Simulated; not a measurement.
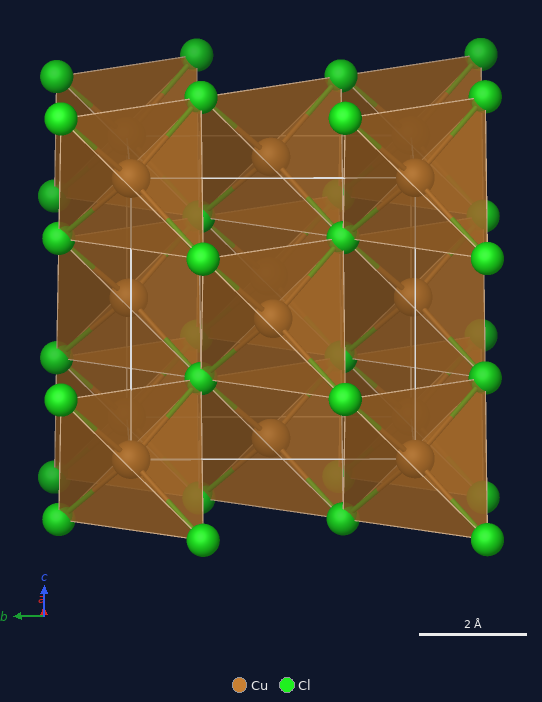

The structure as given in the input (polyhedral view of the cell 4 times as large as that of the calculation, set on its symmetry axes, seen at an oblique angle; polyhedra are completed across the faces of the cell).

# Single-point calculation of CuCl

CuCl (2 atoms in the cell), computed with DFT, PBE, plane waves, PAW, no spin polarisation.

The structure was built on a prototype by a generator. The geometry comes from this level: r2SCAN. It belongs to a series of runs on one base structure; here: scf.mixing.beta = 1.0.

What the program printed:
```
scf.n_extra_bands = 4 over 13 filled bands (N_el = 26.0): the run solves 17 bands
Engine: dft, aarch64-unknown-linux-gnu
Pseudopotentials: kind: paw
Pseudopotential: Cu, paw, valence charge 19, recommended cutoff 420 eV (normal), Cu.paw
Pseudopotential: Cl, paw, valence charge 7, recommended cutoff 420 eV (normal), Cl.paw
Functional definition: PBE
  parameter kappa = 0.804
  parameter beta = 0.06672455060314922
  exchange = pbe_x(kappa = kappa, mu = beta*pi^2/3)
  correlation = pbe_c(beta = beta)
Crystal: 2 atoms, lattice volume = 38.444 Å³
Basis set: ecut = 420 eV, 749 PW (Γ), exchange–correlation on 54×54×54 points (8 copies of the dense FFT grid, shifted against one another)
Bands: 17, of which v1, the nominal top of the filled ones, is band 13 counted from 1 (12 counted from 0)
Symmetry: 24 space group operations
Space group: F-43m (ITA 216), of the structure as read, at distance tolerance 3.4e-5 Å
k-points: 16 of 216 (time reversal used)
Non-local potential: Cu, projectors of the file, l = 0: 3, l = 1: 2, l = 2: 3, l = 3: 1
Non-local potential: Cl, projectors of the file, l = 0: 2, l = 1: 2, l = 2: 2
PAW form: soft (Blöchl's): semilocal exchange-correlation on the pseudo side does not see the compensation charge
PAW one-centre angular grid: Cu, 590 points (default); XC on 64 Gauss nodes
PAW one-centre angular grid: Cl, 110 points (default); XC on 64 Gauss nodes
Initial density: superposition of atomic densities (neutral atoms: chi_scale 0, normalization atom), corrected by the library's trained network
Initial wavefunctions: pseudopotential atomic-orbital guess
Functional: x = pbe(κ = 0.804, μ = 0.2195149727645171), c = pbe(β = 0.06672455060314922)
SCF iter   1: F=—  HF=-7705.420946 eV  |F-HF|=—  |Δ(HF+E_count)|=         —  Δρ=5.61e-4  dr2=8.54e-5  ethr=1.77e-3  ⟨swp⟩=5.1  Hψ=1209  notcnv=0  defer=28
preconditioner: auto → none  [insulator: Δε(μ)=0.585 eV  Ē_g=10.561 eV  n_scr=14 (ndim 8)  ℏωp=25.4 eV  f_vac=0.137  ε∞_Penn≈6.8]
SCF iter   2: F=—  HF=-7705.421305 eV  |F-HF|=—  |Δ(HF+E_count)|=   3.59e-4  Δρ=1.36e-3  dr2=5.04e-4  ethr=3.29e-7  ⟨swp⟩=3.1  Hψ=722  notcnv=0  defer=30
SCF iter   3: F=—  HF=-7705.421223 eV  |F-HF|=—  |Δ(HF+E_count)|=   8.20e-5  Δρ=8.44e-4  dr2=1.56e-4  ethr=3.29e-7  ⟨swp⟩=2.0  Hψ=514  notcnv=0  defer=30
SCF iter   4: F=—  HF=-7705.421187 eV  |F-HF|=—  |Δ(HF+E_count)|=   3.62e-5  Δρ=2.01e-4  dr2=1.52e-5  ethr=3.29e-7  ⟨swp⟩=2.8  Hψ=455  notcnv=0  defer=30
SCF iter   5: F=—  HF=-7705.421183 eV  |F-HF|=—  |Δ(HF+E_count)|=   3.88e-6  Δρ=3.31e-5  dr2=3.59e-7  ethr=5.85e-8  ⟨swp⟩=2.2  Hψ=376  notcnv=0  defer=30
SCF iter   6: F=-7705.421183 eV  HF=-7705.421183 eV  |F-HF|=1.02e-8  |Δ(HF+E_count)|=   7.27e-8  Δρ=7.10e-6  dr2=1.38e-8  ethr=3.85e-10  ⟨swp⟩=7.9  Hψ=1290  notcnv=0
SCF 1 converged in 6 iterations: F = -7705.421183 eV  dr2 = 1.38e-8
  greatest PAW one-centre occupation: 1.000 electrons in one spin orbital (limit 2), on the Cu atom at site 0 (counted from 0), in its partial waves of l = 0
```

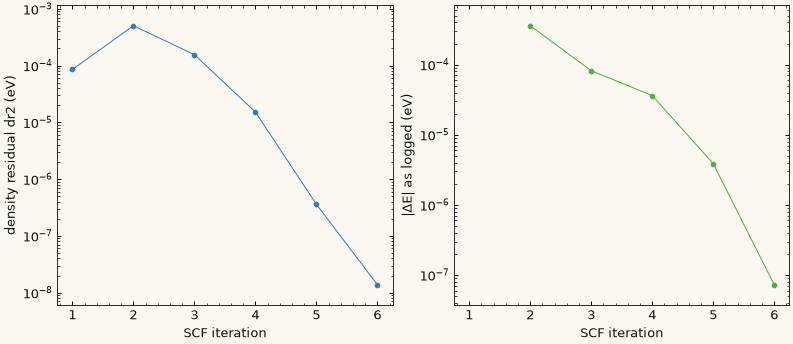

Convergence of the self-consistent field: density residual dr2 and size of the energy change against the SCF iteration. The residual comes down, with one marked jump up, by a factor of about 6, at step 2.

```
SCF converged after 6 iterations
Free energy (F): -7705.421183 eV
Harris-Foulkes:  -7705.421183 eV  (|F-HF|=1.02e-8)
Internal energy: -7705.421183 eV  (E = F + TS)
E sigma→0 (E₀):  -7705.421183 eV
Fermi energy:    7.780580 eV
--- Per-component energies (eV) ---
  E_band       = -510.680770
  E_kinetic    = 462.511323
  E_local      = -5820.852381  (includes V_loc(G=0)·N_el)
  E_nonlocal   = 436.124223
  E_hartree    = 2561.386477
  E_xc         = -194.272020
  E_vxc        = -234.444773  (∫ρ·V_xc dr)
  E_paw        = -2337.444739  (= ΣΔE_a)
  E_vpaw       = -476.802481  (= ΣTr[D̂ρ^β])
  E_aug_tail   = 0.000375  (compensation charges beyond the density's cutoff)
  E_ewald      = -2812.874442
  E_smearing   = -0.000000  (= −TS)
  E_closure    = 0.000000  (closes the sum)
  Σ components = -7705.421183   (vs F -7705.421183, Δ=0.00e0)
--- Forces (eV/Å), atoms counted from 1 ---
  atom   1  Cu    -0.00000000     0.00000000     0.00000000
  atom   2  Cl    -0.00000000     0.00000000    -0.00000000
  max |Σ_I F_I| component: 2.04e-16 eV/Å
--- Stress (GPa, compression-positive) ---
        1.988090       0.000000      -0.000000
        0.000000       1.988090       0.000000
       -0.000000       0.000000       1.988090
  P = ⅓ Tr σ = 1.9881 GPa (19.881 kbar)
--- Band table (eV; the first three rows and the last of 16) ---
  k-point 0: bands = ["-103.3734", "-60.8015", "-60.8015", "-60.8015", "-9.4170", "2.7070", "2.7070", "2.7070", "6.1931", "6.1931", "7.7806", "7.7806", "7.7806", "8.3751", "14.4191", "14.4191", "14.4191"]
  k-point 1: bands = ["-103.3735", "-60.8017", "-60.8016", "-60.8016", "-9.3032", "2.1985", "2.7158", "2.7158", "6.1801", "6.1801", "7.2216", "7.6467", "7.6467", "9.3960", "13.9488", "14.7477", "14.7477"]
  k-point 2: bands = ["-103.3735", "-60.8020", "-60.8016", "-60.8016", "-9.0612", "1.3444", "2.7274", "2.7274", "6.2104", "6.2104", "6.5981", "7.3552", "7.3552", "10.4944", "14.0566", "14.9634", "14.9634"]
  k-point 15: bands = ["-103.3734", "-60.8020", "-60.8018", "-60.8018", "-8.7739", "1.3255", "2.1374", "2.5251", "6.0021", "6.1297", "6.3786", "6.5938", "6.8807", "12.2292", "12.8544", "15.8884", "16.1520"]
```

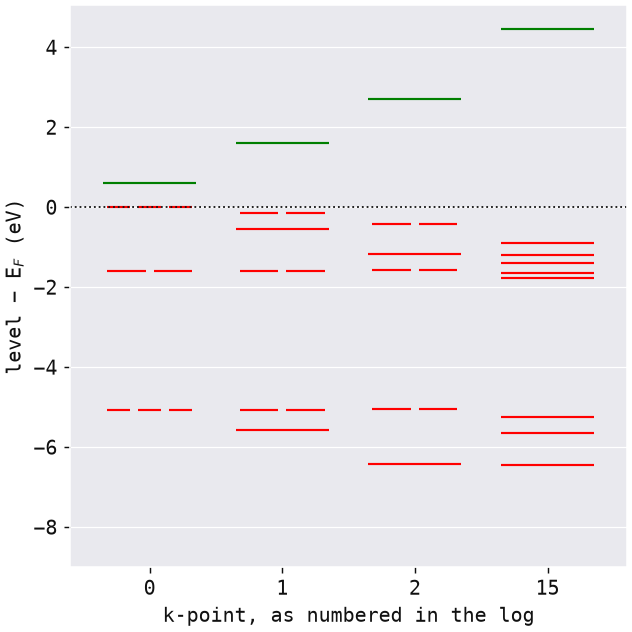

Kohn–Sham levels near the Fermi level (dotted) at the few k-points that the log prints; levels within 0.02 eV of each other stand side by side. Among these points the highest filled and lowest empty levels are 0.59 eV apart, which is the gap on the mesh.

The run was set up as follows.

Input:
```yaml
crystal:
  lattice:
    - [0.0, 2.6787561796, 2.6787561796]
    - [2.6787561796, 0.0, 2.6787561796]
    - [2.6787561796, 2.6787561796, 0.0]
  atoms:
    - { symbol: Cu, position: [0.0, 0.0, 0.0] }
    - { symbol: Cl, position: [0.25, 0.25, 0.25] }
kpoints:
  mp_grid: { grid: [6, 6, 6] }
hamiltonian:
  xc: pbe
scf:
  occupations: { method: fixed }
  n_extra_bands: 4
  mixing: { beta: 1.0 }
  max_iter: 59
output:
  forces: true
  stress: true
  eigenvalues: true
```

Launched with:
```bash
dft run input.yaml --threads 4 --pin off --max-ram 3686MiB --backend cpu --events-out ev --progress --plain --runs-dir out
```

Key numbers:

| quantity | value |
| --- | --- |
| outcome | converged |
| space group (tolerance 0.01 Å) | F-43m (216) |
| electrons treated | 26 |
| free energy | −7705.4212 eV |
| Fermi energy | 7.781 eV |
| gap on the k-point mesh | 0.59 eV |
| pressure | 1.99 GPa |
| largest force (length of the vector) | under 0.001 eV/Å |
| hardware | 4 threads of Arm Neoverse N1, 98 GiB of memory available, shared host |
| wall time | 0.89 s (CPU time 2.3 s) |
| peak memory | 0.33 GiB |

Remarks:

Settings noted for this run: scf.mixing.beta = 1.0.
